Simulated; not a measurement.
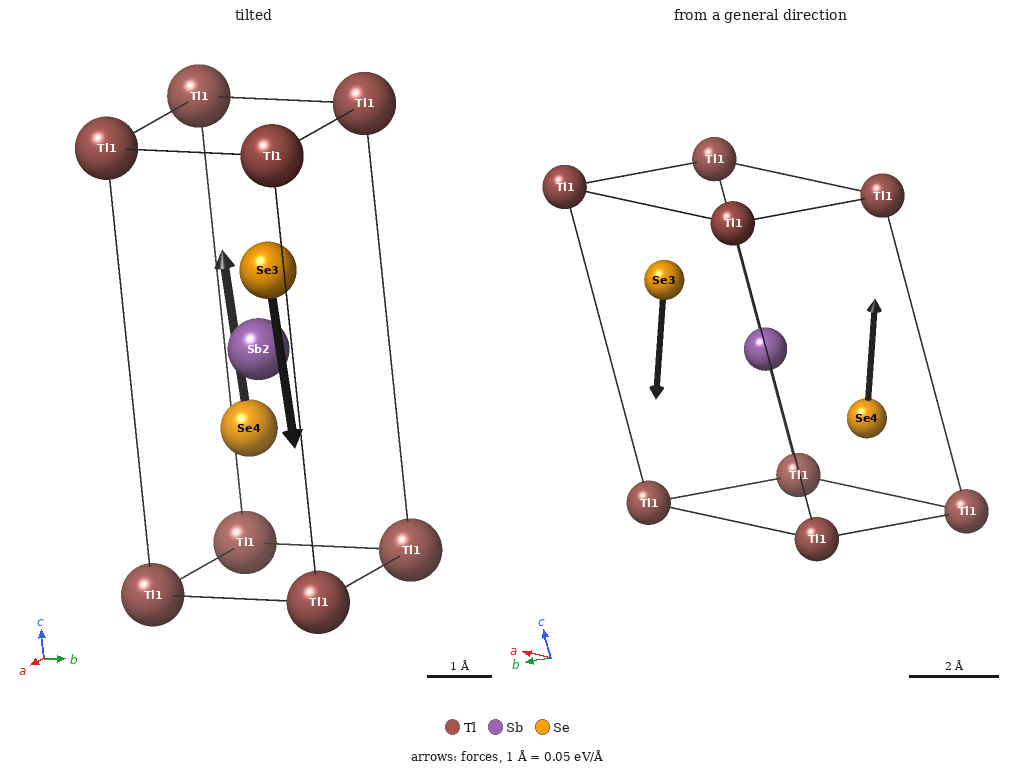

The crystal in a spheres-only representation, seen slightly off an axis and from a general direction. The lines enclose the cell (the run's own, in a reduced setting); boundary atoms appear with their images. The arrows are the computed forces on the atoms.

System: TlSbSe2. All computed values are from DFT, HSE06, plane waves, PAW. Settings: E_cut = 420 eV, k-points about 0.29 Å⁻¹ apart, Fermi-Dirac smearing of 0.02 eV, no spin polarisation.

### Could this be the end point of a relaxation?

No. The atoms still feel forces of up to about 0.12 eV/Å, above a usual threshold of 0.01 to 0.03 eV/Å.

### Which atom has the biggest force on it?

Se3 and Se4, about 0.12 eV/Å.

It derives from a structure type filled with these elements by a generator (whether the compound takes this form wasn't checked). Earlier steps of the study, as a rule a relaxation of our own, may have changed the cell and positions, so they can lie some per cent off the listed ones. A calculation with the program used it as input.

Run time: the HSE06 single point behind this (4 atoms in its input) took 5.5 min (wall time) on 4 threads of AMD EPYC 7R43 (Zen 3), with a peak memory of 3.7 GiB. The command was `dft run input.yaml --threads 4 --pin off --max-ram 4608MiB --backend cpu --events-out ev --progress --plain --runs-dir out`. The host was shared, and the program was a development build.
